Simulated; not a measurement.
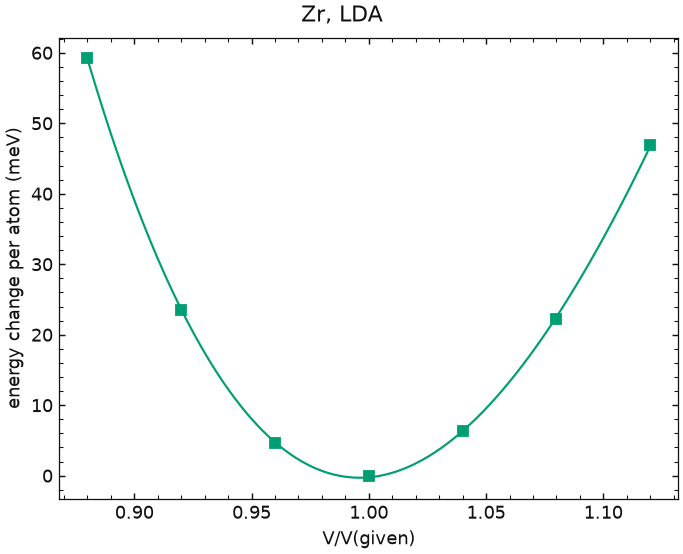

Plotted: energy change per atom against V/V(given) for Zr, space group Fd-3m (No. 227).

Starting cell:
```
Zr
1.0
     0.00000    3.02706    3.02706
     3.02706    0.00000    3.02706
     3.02706    3.02706    0.00000
Zr
2
Direct
  0.12500 0.12500 0.12500
  0.87500 0.87500 0.87500
```

Computed with an electronic-structure code: plane-wave DFT, scalar-relativistic PAW made under PBE with cores redone for the functional, no dispersion; the given relaxed cell is scaled uniformly, energy at zero smearing counts from the unscaled cell, pressure at the given Fermi-Dirac smearing is positive in compression. Level: LDA, no spin polarisation.

wave cutoff 420 eV; smearing width 0.1 eV; k mesh 10×10×10.

V(given) is 27.74 Å³/atom.

This calculation gives: equilibrium volume 27.63 Å³/atom and bulk modulus 42.1 GPa.

Now the level changes from LDA to PBEsol, each curve being scaled from that level's own relaxed cell. Predict the effect.

The equilibrium volume rises from 27.63 to 28.84 Å³/atom (+4.4 %) and the bulk modulus falls from 42.1 to 39.3 GPa (−6.7 %).

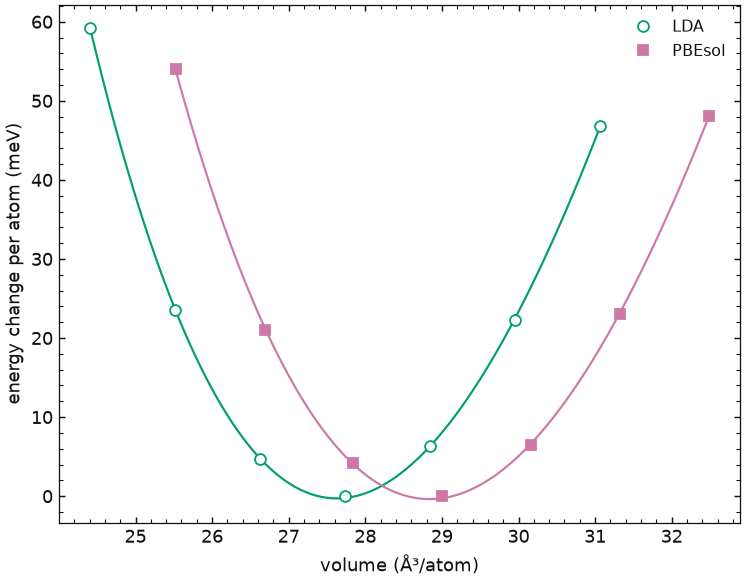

The two results together.

V0 and the bulk modulus come from third-order Birch–Murnaghan fits.

Cost: 14 timed runs behind this (inputs of 2 atoms) needed 0.94 to 1.7 s of wall time each (median 1.3 s), on 2 threads of Arm Neoverse V1 (where recorded). Some hosts were shared, so the times are rough. The program was a development build.
